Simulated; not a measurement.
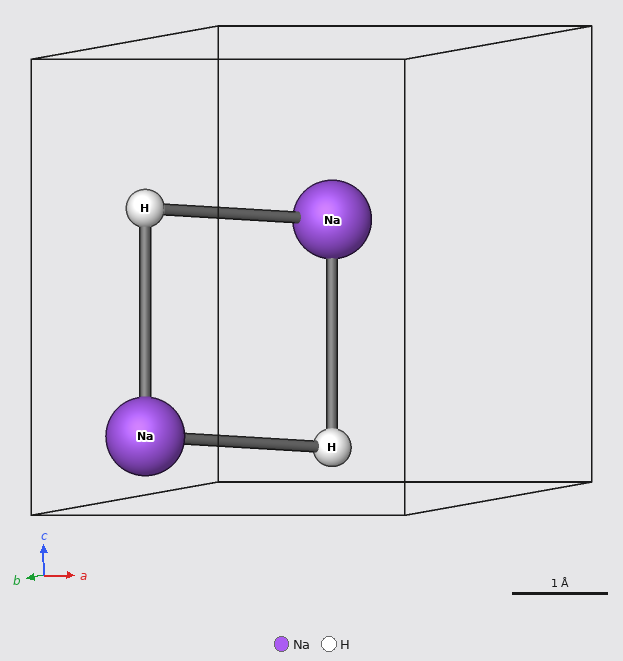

Normal modes of a crystal of NaH (a generated structure), space group P6₃/mmc (No. 194), at the zone centre. A ball-and-stick model of the conventional cell, seen from a free direction. Lengths and directions refer to the drawn axes.

Theory: DFT PBE, scalar-relativistic, plane waves, PAW.

Input
```yaml
crystal:
  lattice:
    - [3.4407091977, -1.9862476893, 0.0106385295]
    - [3.4407091977, 1.9862476893, 0.0106385295]
    - [-0.0150972654, 0.0, 4.8734233347]
  atoms:
    - { symbol: Na, position: [0.870144252, 0.870144252, 0.6392220005] }
    - { symbol: Na, position: [0.536832894, 0.536832894, 0.1392286895] }
    - { symbol: H, position: [0.8701381797, 0.8701381797, 0.1392361399] }
    - { symbol: H, position: [0.5368375836, 0.5368375836, 0.6392149003] }
basis:
  ecutwfc: 420
kpoints:
  mp_grid: { grid: [8, 8, 6] }
hamiltonian:
  xc: pbe
scf:
  occupations: { method: fixed }
output:
  eigenvalues: true
phonons:
  method: dfpt
  dielectric: true
  rigid_motions: translations
  eigenvectors: true
  qmesh: [2, 2, 2]
  temperatures: { t_max: 1000, t_step: 100 }
  qpath:
    path:
      - [[0.0, 0.0, 0.0], [0.50002418, 0.50005642, -4.19e-06], [0.33334946, 0.66669891, -4.19e-06], [0.0, 0.0, 0.0], [0.0, 0.0, 0.5], [0.50002418, 0.50005642, 0.49999581], [0.33334946, 0.66669891, 0.49999581], [0.0, 0.0, 0.5]]
      - [[0.50002418, 0.50005642, 0.49999581], [0.50002418, 0.50005642, -4.19e-06]]
      - [[0.33334946, 0.66669891, 0.49999581], [0.33334946, 0.66669891, -4.19e-06]]
    npoints: 8
```

Launched with:
```bash
dft run input.yaml --threads 1 --pin off --max-ram 2560MiB --backend cpu --events-out ev --progress --plain --runs-dir out
```

Frequencies are those without the non-analytic (LO–TO) term.

> List the optical modes.

The calculation's cell holds 4 atoms, so there are 9 optical modes, in 6 levels when close ones are counted together. The optical modes span 2E₂g + 2B₁g + A₂u + E₁u. No level is unstable.

```tsv
level	symmetry	frequency (cm⁻¹)	activity
1	E₂g	143	Raman-active
2	B₁g	190	silent
3	A₂u	424	infrared-active
4	E₁u	629	infrared-active
5	E₂g	728	Raman-active
6	B₁g	808	silent
```

The modes drawn as arrows (one member of each degenerate set):

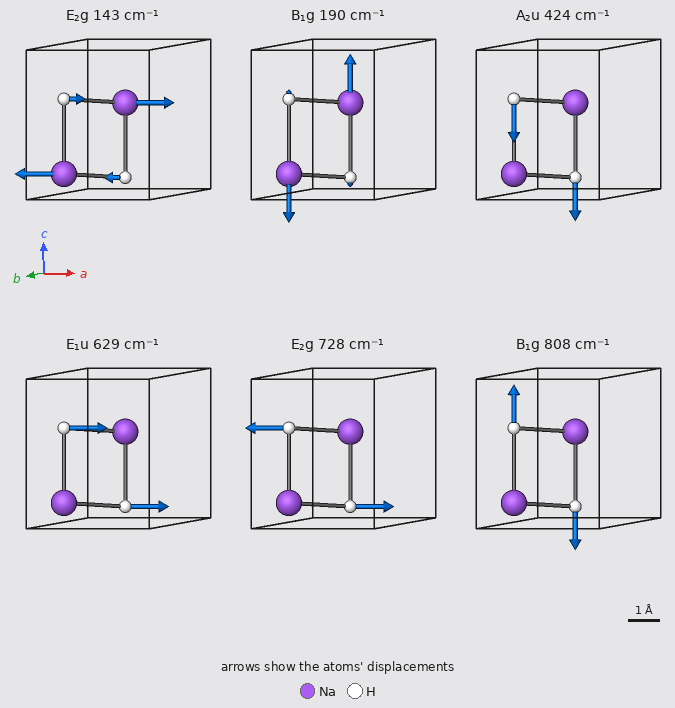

Run time: the PBE phonon run behind this took 14 min on one thread of Intel Xeon at 2.7 GHz, with a peak memory of 0.92 GiB. The host was shared, so the time is rough. The program was a development build.
